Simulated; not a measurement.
Run report: Rh, geometry relaxation

Rh (Pm-3m, 3 atoms in the cell), computed with DFT PBE, scalar-relativistic, plane waves, PAW, spin-polarised.

The structure was made by a generator, so it may or may not be a known phase. Figures and captions count atoms from 1; the log counts them from 0 in places.

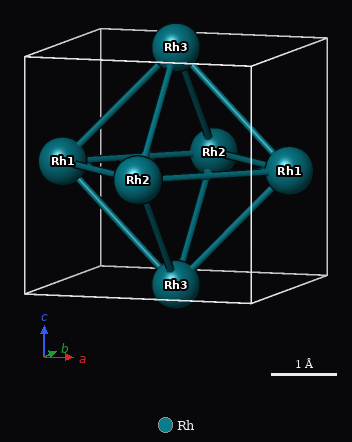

The structure as given in the input (ball-and-stick view of the cell of the calculation, seen slightly off an axis; atoms are numbered from 1 in the order of the input). Near neighbours in the crystal (not all of them lie inside the picture): Rh has 8 Rh at 2.61 Å.

**Key numbers**

```json
{"quantity": "outcome", "value": "converged"}
{"quantity": "space group (tolerance 0.01 Å)", "value": "Pm-3m (221)"}
{"quantity": "electrons treated", "value": "51"}
{"quantity": "free energy", "value": "−19206.6441 eV"}
{"quantity": "Fermi energy", "value": "17.230 eV"}
{"quantity": "gap on the k-point mesh", "value": "none (metallic)"}
{"quantity": "net moment of the cell", "value": "0.40 μB"}
{"quantity": "integrated absolute moment", "value": "0.41 μB"}
{"quantity": "pressure", "value": "0.03 GPa"}
{"quantity": "final volume", "value": "50.17 Å³"}
{"quantity": "largest force (length of the vector) at the end", "value": "under 0.001 eV/Å"}
{"quantity": "final cell", "value": "a = 3.688 Å, b = 3.688 Å, c = 3.688 Å, α = 90.00°, β = 90.00°, γ = 90.00°"}
{"quantity": "hardware", "value": "1 thread of Arm Neoverse V2, 24 GiB of memory available, shared host"}
{"quantity": "wall time", "value": "37 s"}
{"quantity": "peak memory", "value": "0.45 GiB"}
```

**Input**
```yaml
crystal:
  lattice:
    - [3.6881927733, 0.0, 0.0]
    - [0.0, 3.6881927733, 0.0]
    - [0.0, 0.0, 3.6881927733]
  atoms:
    - { symbol: Rh, position: [0.0, 0.5, 0.5], spin: 0.36 }
    - { symbol: Rh, position: [0.5, 0.0, 0.5], spin: 0.36 }
    - { symbol: Rh, position: [0.5, 0.5, 0.0], spin: 0.36 }
basis:
  ecutwfc: 420
kpoints:
  mp_grid: { grid: [12, 12, 12] }
hamiltonian:
  xc: pbe
scf:
  occupations: { method: gaussian, width: 0.1 }
output:
  forces: true
  stress: true
  eigenvalues: true
  populations: true
  write_density: true
  write_potential: true
  elf: true
  volumetric_format: npy
magnetization:
  spin_polarized: true
relax:
  adjacent_minimum: "off"
  f_tol: 0.01
  max_steps: 80
  cell: { stress_tol: 0.05 }
```

Launch command:
```bash
dft run input.yaml --threads 1 --pin off --max-ram 2560MiB --backend cpu --events-out ev --progress --plain --runs-dir out
```

**Log**
```
Engine: dft, aarch64-unknown-linux-gnu
Pseudopotentials: kind: paw
Pseudopotential: Rh, paw, valence charge 17, recommended cutoff 420 eV (normal), Rh.paw
Functional definition: PBE
  parameter kappa = 0.804
  parameter beta = 0.06672455060314922
  exchange = pbe_x(kappa = kappa, mu = beta*pi^2/3)
  correlation = pbe_c(beta = beta)
Crystal: 3 atoms, lattice volume = 50.170 Å³
Basis set: ecut = 420 eV, 949 PW (Γ), exchange–correlation on 50×50×50 points (8 copies of the dense FFT grid, shifted against one another)
Bands: 32, of which v1, the nominal top of the filled ones, is band 26 counted from 1 (25 counted from 0)
Symmetry: 48 space group operations
Space group: Pm-3m (ITA 221), of the structure as read, at distance tolerance 3.7e-5 Å
Magnetic group: BNS 221.92 (UNI 1594), of the structure as read, at distance tolerance 3.7e-5 Å
k-points: 84 of 1728
Non-local potential: Rh, projectors of the file, l = 0: 3, l = 1: 2, l = 2: 2, l = 3: 1
PAW form: soft (Blöchl's): semilocal exchange-correlation on the pseudo side does not see the compensation charge
PAW one-centre angular grid: Rh, 590 points (default); XC on 64 Gauss nodes
Initial density: superposition of atomic densities (chi_scale 0.1, normalization cell)
Starting moments: Σ|m| = 1.08 μB on 3 of 3 sites
Initial wavefunctions: pseudopotential atomic-orbital guess
Functional: x = pbe(κ = 0.804, μ = 0.2195149727645171), c = pbe(β = 0.06672455060314922)
SCF iter   1: F=—  HF=-19208.165130 eV  |F-HF|=—  |Δ(HF+E_count)|=         —  Δρ=4.68e-2 (↑4.68e-2 ↓4.22e-2)  dr2=3.39e0  dr2_m=2.74e-2  M=0.892 μB ∫|m|=0.899 μB  β_m=0.30  ethr=3.10e-3  ⟨swp⟩=5.5  Hψ=18735  notcnv=0
Mixer restart at iter 1: flushing history
preconditioner: auto → Kerker (q_TF=auto, 2.736 Å⁻¹)  [metal: Δε(μ)=0.004 eV  Ē_g=6.899 eV  σ=0.100 eV  W_gap=0.02  n_scr=18 (ndim 8)  ℏωp=27.2 eV  f_vac=0.013  D(μ)=5.40/eV (n_scr^D=80)]
spin=Collinear: Kerker preconditioning applied to the charge; magnetization (m = ρ↑ − ρ↓) channel mixes plain (no charge-response kernel on spin).
SCF iter   2: F=—  HF=-19207.111811 eV  |F-HF|=—  |Δ(HF+E_count)|=    1.05e0  Δρ=3.05e-2 (↑3.05e-2 ↓2.66e-2)  dr2=1.31e0  dr2_m=1.49e-2  M=0.883 μB ∫|m|=0.892 μB  β_m=0.53  ethr=3.10e-3  ⟨swp⟩=2.0  Hψ=7645  notcnv=0  defer=158
SCF iter   3: F=—  HF=-19206.634765 eV  |F-HF|=—  |Δ(HF+E_count)|=   4.77e-1  Δρ=7.27e-3 (↑7.27e-3 ↓6.22e-3)  dr2=2.66e-2  dr2_m=7.00e-4  M=0.843 μB ∫|m|=0.859 μB  β_m=0.76  ethr=2.57e-3  ⟨swp⟩=2.0  Hψ=8578  notcnv=0  defer=158
SCF iter   4: F=—  HF=-19206.644125 eV  |F-HF|=—  |Δ(HF+E_count)|=         —  Δρ=3.72e-3 (↑3.72e-3 ↓3.34e-3)  dr2=8.34e-4  dr2_m=5.26e-3  M=0.667 μB ∫|m|=0.687 μB  β_m=0.76  ethr=5.21e-5  ⟨swp⟩=2.3  Hψ=10010  notcnv=0  defer=155
Mixer restart at iter 4: flushing history
SCF iter   5: F=—  HF=-19206.643809 eV  |F-HF|=—  |Δ(HF+E_count)|=   3.16e-4  Δρ=2.34e-3 (↑2.15e-3 ↓2.34e-3)  dr2=1.93e-4  dr2_m=2.16e-3  M=0.608 μB ∫|m|=0.627 μB  β_m=0.76  ethr=1.64e-6  ⟨swp⟩=2.3  Hψ=8974  notcnv=0  defer=155
SCF iter   6: F=—  HF=-19206.644057 eV  |F-HF|=—  |Δ(HF+E_count)|=   2.48e-4  Δρ=1.01e-3 (↑1.01e-3 ↓8.78e-4)  dr2=3.23e-5  dr2_m=3.98e-4  M=0.517 μB ∫|m|=0.531 μB  β_m=0.93  ethr=3.79e-7  ⟨swp⟩=2.2  Hψ=9693  notcnv=0  defer=155
SCF iter   7: F=—  HF=-19206.644091 eV  |F-HF|=—  |Δ(HF+E_count)|=   3.43e-5  Δρ=3.72e-4 (↑3.72e-4 ↓3.55e-4)  dr2=7.52e-6  dr2_m=5.79e-5  M=0.454 μB ∫|m|=0.466 μB  β_m=0.96  ethr=6.34e-8  ⟨swp⟩=3.0  Hψ=10739  notcnv=0  defer=155
SCF iter   8: F=—  HF=-19206.644110 eV  |F-HF|=—  |Δ(HF+E_count)|=   1.92e-5  Δρ=8.61e-5 (↑8.61e-5 ↓3.64e-5)  dr2=2.33e-6  dr2_m=9.96e-7  M=0.404 μB ∫|m|=0.414 μB  β_m=0.98  ethr=1.47e-8  ⟨swp⟩=3.0  Hψ=11693  notcnv=0  defer=156
SCF iter   9: F=—  HF=-19206.644111 eV  |F-HF|=—  |Δ(HF+E_count)|=   5.00e-7  Δρ=1.41e-5 (↑9.24e-6 ↓1.41e-5)  dr2=1.48e-7  dr2_m=9.78e-9  M=0.401 μB ∫|m|=0.411 μB  β_m=0.99  ethr=4.58e-9  ⟨swp⟩=2.4  Hψ=9644  notcnv=0  defer=155
SCF iter  10: F=—  HF=-19206.644111 eV  |F-HF|=—  |Δ(HF+E_count)|=   5.73e-8  Δρ=4.49e-6 (↑4.49e-6 ↓3.33e-6)  dr2=3.04e-8  dr2_m=3.63e-9  M=0.401 μB ∫|m|=0.411 μB  β_m=1.00  ethr=2.90e-10  ⟨swp⟩=2.8  Hψ=9139  notcnv=0  defer=155
SCF iter  11: F=—  HF=-19206.644111 eV  |F-HF|=—  |Δ(HF+E_count)|=   4.75e-9  Δρ=2.07e-6 (↑1.31e-6 ↓2.07e-6)  dr2=3.36e-9  dr2_m=6.01e-10  M=0.401 μB ∫|m|=0.410 μB  β_m=1.00  ethr=5.97e-11  ⟨swp⟩=2.1  Hψ=7627  notcnv=0  defer=155
SCF iter  12: F=-19206.644111 eV  HF=-19206.644111 eV  |F-HF|=4.00e-11  |Δ(HF+E_count)|=   2.21e-9  Δρ=1.05e-6 (↑1.05e-6 ↓8.92e-7)  dr2=6.79e-10  dr2_m=8.47e-12  M=0.401 μB ∫|m|=0.411 μB  ethr=6.58e-12  ⟨swp⟩=10.0  Hψ=31916  notcnv=0
SCF 1 converged in 12 iterations: F = -19206.644111 eV  dr2 = 6.79e-10
  greatest PAW one-centre occupation: 1.000 electrons in one spin orbital (limit 2), on the Rh atom at site 2 (counted from 0), in its partial waves of l = 0
relax step   1: F+E_penalty+E_count = -19206.64411080 eV  Δ(F+E_penalty+E_count) = +0.000e0 eV  max|allowed force component| = 5.575e-29 eV/Å  Δτ_max = 0.0000 Å  P = +0.025 GPa  Ω = 50.170 Å³  (12 SCF iters, dr2 threshold 1.00e-7 eV, accepted)
Initial density: handed on by an earlier stage of this run
Starting moments: Σ|m| = 1.08 μB on 3 of 3 sites; this step starts from the density that it was given
Initial wavefunctions: pseudopotential atomic-orbital guess (no wavefunctions were taken with the density)
iter 1 solved again at ethr=8.43e-8 eV; its pass at ethr=3.10e-3 eV (dr2=4.30e-5 eV) is discarded
SCF iter   1: F=—  HF=-19206.644108 eV  |F-HF|=—  |Δ(HF+E_count)|=         —  Δρ=1.05e-6 (↑1.01e-6 ↓1.05e-6)  dr2=6.55e-10  dr2_m=6.51e-12  M=0.401 μB ∫|m|=0.411 μB  β_m=0.65  ethr=8.43e-8  ⟨swp⟩=4.3  Hψ=35762  notcnv=0
eigensolver tolerance schedule: the retry pair's looser diagonalisation over-reported the residual by 65704.22 of it (diagonalisation noise at an unbounded share of the residual, at the tolerance the schedule requests for it); recorded, not acted on — ethr = c·dr2/N_el stays at c = 1.0e-1
preconditioner: auto → none  [metal: Δε(μ)=0.004 eV  Ē_g=6.873 eV  σ=0.100 eV  W_gap=0.02  n_scr=6 (ndim 8)  ℏωp=27.2 eV  f_vac=0.025  D(μ)=6.39/eV (n_scr^D=80)]
SCF iter   2: F=—  HF=-19206.644111 eV  |F-HF|=—  |Δ(HF+E_count)|=   2.84e-6  Δρ=6.35e-7 (↑6.35e-7 ↓6.23e-7)  dr2=1.53e-10  dr2_m=1.84e-11  M=0.401 μB ∫|m|=0.411 μB  β_m=0.45  ethr=1.28e-12  ⟨swp⟩=3.6  Hψ=14615  notcnv=0
SCF iter   3: F=—  HF=-19206.644111 eV  |F-HF|=—  |Δ(HF+E_count)|=  3.27e-11  Δρ=4.18e-7 (↑4.18e-7 ↓3.49e-7)  dr2=5.58e-11  dr2_m=9.37e-12  M=0.401 μB ∫|m|=0.411 μB  β_m=0.72  ethr=1.00e-12  ⟨swp⟩=1.0  Hψ=5376  notcnv=0
SCF iter   4: F=—  HF=-19206.644111 eV  |F-HF|=—  |Δ(HF+E_count)|=  8.37e-11  Δρ=1.19e-7 (↑1.08e-7 ↓1.19e-7)  dr2=1.26e-11  dr2_m=2.51e-13  M=0.401 μB ∫|m|=0.411 μB  β_m=0.63  ethr=1.00e-12  ⟨swp⟩=1.5  Hψ=5464  notcnv=0
SCF iter   5: F=-19206.644111 eV  HF=-19206.644111 eV  |F-HF|=7.28e-12  |Δ(HF+E_count)|=    0.00e0  Δρ=1.08e-7 (↑1.02e-7 ↓1.08e-7)  dr2=9.65e-12  dr2_m=1.30e-14  M=0.401 μB ∫|m|=0.411 μB  ethr=1.00e-12  ⟨swp⟩=4.3  Hψ=22860  notcnv=0
SCF 2 converged in 5 iterations: F = -19206.644111 eV  dr2 = 9.65e-12
relax step   2: F+E_penalty+E_count = -19206.64411080 eV  Δ(F+E_penalty+E_count) = -1.637e-10 eV  max|allowed force component| = 2.805e-29 eV/Å  Δτ_max = 0.0000 Å  P = +0.025 GPa  Ω = 50.170 Å³  stress off target by 2.51e-2 GPa  SCF on the basis re-selected at this cell (its energy is not comparable with the rows above)  (5 SCF iters)
```

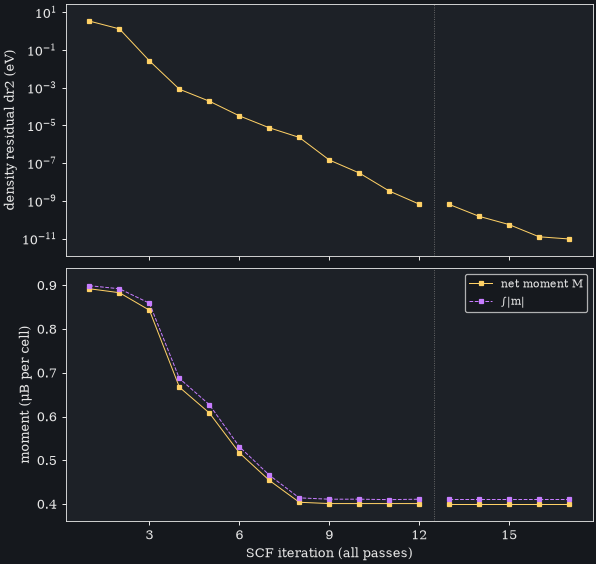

Convergence of the self-consistent field: density residual dr2 and magnetic moment against the SCF iteration. The dotted lines part the SCF passes of the relaxation: geometry steps, rejected trials and re-solves on a re-selected basis. The passes take 12 and 5 iterations. The net moment goes from 0.9 to 0.4 μB per cell.

```
basis re-selected at this cell: Δ(F+E_penalty+E_count) = -1.637e-10 eV, ΔP = +0.000 GPa vs the last step (what re-selecting the basis moved, of the pressure what is left beyond the Pulay correction that the steps carried, after the strain that the cell walked since its last selection, with what the two solves' SCF thresholds leave and, on support functions, any second-order correction that the steps lacked; it is no measure of the basis error at this ecutwfc). This SCF's stress stands 2.51e-2 GPa from its target on what of the cell is left free (relax.cell.stress_tol is 5.00e-2 GPa) and its largest allowed force component is 2.80e-29 eV/Å (relax.f_tol is 1.00e-2 eV/Å): within both
SCF converged after 5 iterations
Magnetization: 0.4009 μB (25.7004 up, 25.2996 down)
Absolute magnetization: 0.4106 μB (∫|ρ↑−ρ↓|, with the PAW one-centre terms)
Spin contamination: 0.0048 ħ² per cell (⟨S²⟩ above its minimum at these occupations)
Per-site moments (μB) at R_I (Å): [(0.1296880645253965, 1.075777774633505), (0.12968806452539647, 1.075777774633505), (0.12968806452539675, 1.075777774633505)]
Free energy (F): -19206.644111 eV
Harris-Foulkes:  -19206.644111 eV  (|F-HF|=7.28e-12)
Internal energy: -19206.612156 eV  (E = F + TS)
E sigma→0 (E₀):  -19206.628133 eV
Entropy (-TS):   -0.031955 eV (-10.652 meV/atom)
Fermi energy:    17.229741 eV
--- Per-component energies (eV) ---
  E_band       = -491.558189
  E_kinetic    = 1718.123669
  E_local      = -5958.227391  (includes V_loc(G=0)·N_el)
  E_nonlocal   = 1069.297357
  E_hartree    = 2163.825313
  E_xc         = -662.837436
  E_vxc        = -831.742018  (∫ρ·V_xc dr)
  E_paw        = -10762.856664  (= ΣΔE_a)
  E_vpaw       = -816.662911  (= ΣTr[D̂ρ^β])
  E_aug_tail   = 0.002710  (compensation charges beyond the density's cutoff)
  E_ewald      = -6773.939715
  E_smearing   = -0.031955  (= −TS)
  E_closure    = -0.000000  (closes the sum)
  Σ components = -19206.644111   (vs F -19206.644111, Δ=0.00e0)
--- Forces (eV/Å), atoms counted from 1 ---
  atom   1  Rh     0.00000000    -0.00000000    -0.00000000
  atom   2  Rh     0.00000000    -0.00000000    -0.00000000
  atom   3  Rh     0.00000000     0.00000000     0.00000000
  max |Σ_I F_I| component: 1.81e-28 eV/Å
--- Stress (GPa, compression-positive) ---
        0.025124       0.000000       0.000000
        0.000000       0.025124       0.000000
        0.000000       0.000000       0.025124
  P = ⅓ Tr σ = 0.0251 GPa (0.251 kbar)
--- Band table (eV; the first three rows and the last of 168) ---
  k-point 0 ↑: bands = ["-61.2153", "-61.0491", "-61.0491", "-29.4223", "-29.4223", "-29.4223", "-28.8622", "-28.8622", "-28.8622", "-28.7288", "-28.7288", "-28.7288", "10.0045", "11.6857", "12.3148", "12.3148", "12.3148", "13.0503", "13.0503", "16.4299", "16.4299", "16.4299", "17.4870", "17.4870", "18.6991", "19.0508", "19.0508", "19.0508", "22.5253", "22.5253", "22.5253", "29.9471"]
  k-point 1 ↑: bands = ["-61.2128", "-61.0516", "-61.0491", "-29.4167", "-29.4167", "-29.4127", "-28.8642", "-28.8642", "-28.8629", "-28.7405", "-28.7330", "-28.7330", "10.0908", "11.7620", "12.3354", "12.3761", "12.3761", "13.0662", "13.1258", "16.3925", "16.3967", "16.3967", "17.3924", "17.4892", "18.6197", "18.7545", "18.7545", "19.0510", "22.0562", "22.8692", "22.8692", "29.8566"]
  k-point 2 ↑: bands = ["-61.2055", "-61.0589", "-61.0490", "-29.4005", "-29.4005", "-29.3845", "-28.8704", "-28.8704", "-28.8648", "-28.7742", "-28.7440", "-28.7440", "10.3399", "11.9814", "12.3933", "12.5583", "12.5583", "13.1189", "13.3460", "16.2887", "16.2936", "16.2936", "17.1236", "17.4925", "18.1013", "18.1013", "18.3904", "19.0515", "20.9430", "23.6765", "23.6765", "29.5564"]
  k-point 83 ↓: bands = ["-61.0013", "-61.0013", "-61.0013", "-29.6765", "-29.0948", "-29.0948", "-29.0948", "-28.8109", "-28.8109", "-28.5245", "-28.5245", "-28.5245", "12.2238", "12.2238", "12.2238", "12.5188", "14.5386", "14.5386", "14.5386", "16.2678", "16.2678", "16.2678", "17.2936", "17.2936", "18.5662", "18.7154", "18.7154", "18.7154", "20.2010", "20.2010", "20.2010", "26.4190"]
--- Relaxed structure (1 steps of the walk, 1 accepted, 1 SCFs on fresh bases) ---
  F+E_penalty+E_count = -19206.64411080 eV   max|allowed force component| = 2.805e-29 eV/Å   (the final SCF, on the basis selected at the relaxed cell)
  cell:  # Å, volume = 50.1696 Å³
    - [3.6881927733, 0.0, 0.0]
    - [0.0, 3.6881927733, 0.0]
    - [0.0, 0.0, 3.6881927733]
  atoms:
    - { symbol: Rh, position: [0.0, 0.5, 0.5] }
    - { symbol: Rh, position: [0.5, 0.0, 0.5] }
    - { symbol: Rh, position: [0.5, 0.5, 0.0] }
--- Löwdin populations: 3 sites ---
  site symbol       q [e]    m [muB]
     0     Rh     16.9323     0.1348
     1     Rh     16.9323     0.1348
     2     Rh     16.9323     0.1348
  spilling = 0.003982 (of n_electrons = 51.000000)
```

**File populations.tsv**
```
# site	symbol	l	j	q_up	q_dn
# orbitals = lowdin
# n_electrons = 51.000000
# spilling = 0.003982
0	Rh	0_4S	-	0.994234	0.994229
0	Rh	0_5S	-	0.388037	0.388413
0	Rh	1_4P	-	2.995975	2.995928
0	Rh	2_4D	-	4.155306	4.020185
1	Rh	0_4S	-	0.994234	0.994229
1	Rh	0_5S	-	0.388037	0.388413
1	Rh	1_4P	-	2.995975	2.995928
1	Rh	2_4D	-	4.155306	4.020185
2	Rh	0_4S	-	0.994234	0.994229
2	Rh	0_5S	-	0.388037	0.388413
2	Rh	1_4P	-	2.995975	2.995928
2	Rh	2_4D	-	4.155306	4.020185
```

**Trajectory as extended XYZ (Å, eV, eV/Å), 2 frames, from step=1 to step=2**
```
3
Lattice="3.6882 0.0000 0.0000 0.0000 3.6882 0.0000 0.0000 0.0000 3.6882" Properties=species:S:1:pos:R:3:forces:R:3 step=1 energy=-19206.64411 pressure_GPa=0.03
Rh    0.0000    1.8441    1.8441    0.0000   0.0000   0.0000
Rh    1.8441    0.0000    1.8441    0.0000   0.0000   0.0000
Rh    1.8441    1.8441    0.0000    0.0000   0.0000   0.0000
3
Lattice="3.6882 0.0000 0.0000 0.0000 3.6882 0.0000 0.0000 0.0000 3.6882" Properties=species:S:1:pos:R:3:forces:R:3 step=2 energy=-19206.64411 pressure_GPa=0.03
Rh    0.0000    1.8441    1.8441    0.0000   0.0000   0.0000
Rh    1.8441    0.0000    1.8441    0.0000   0.0000   0.0000
Rh    1.8441    1.8441    0.0000    0.0000   0.0000   0.0000
```

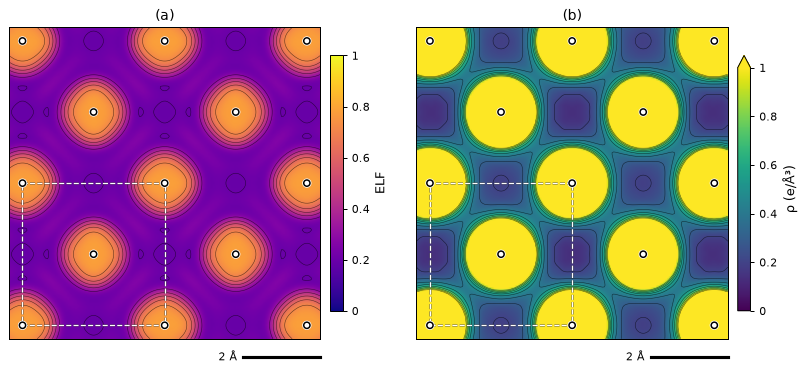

(a) ELF; (b) valence electron density on the (100) plane of the conventional cell. Circles mark the nuclei in the plane (Rh). Rh–Rh (2.61 Å): the density is about 0.41 e/Å³ at the midpoint; the ELF is about 0.25 at the midpoint (no shared electron pair). Away from the nuclei the density in this plane falls to 0.13 e/Å³ at its lowest. The strong features right at Rh lie inside the PAW spheres (semicore, d or f shells) and say nothing about bonding. In a PAW calculation such maps are meaningful between the atoms, not at the nuclei.

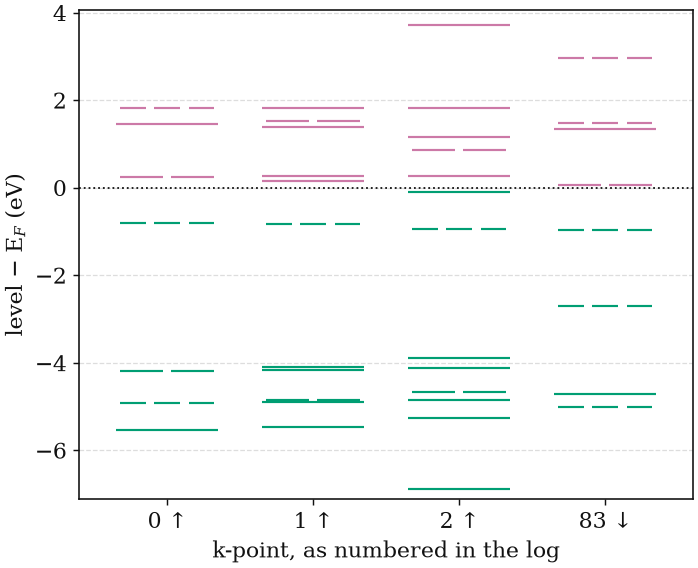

Kohn–Sham levels near the Fermi level (dotted) at the few k-points that the log prints; levels within 0.02 eV of each other stand side by side. The system is metallic on the full mesh.
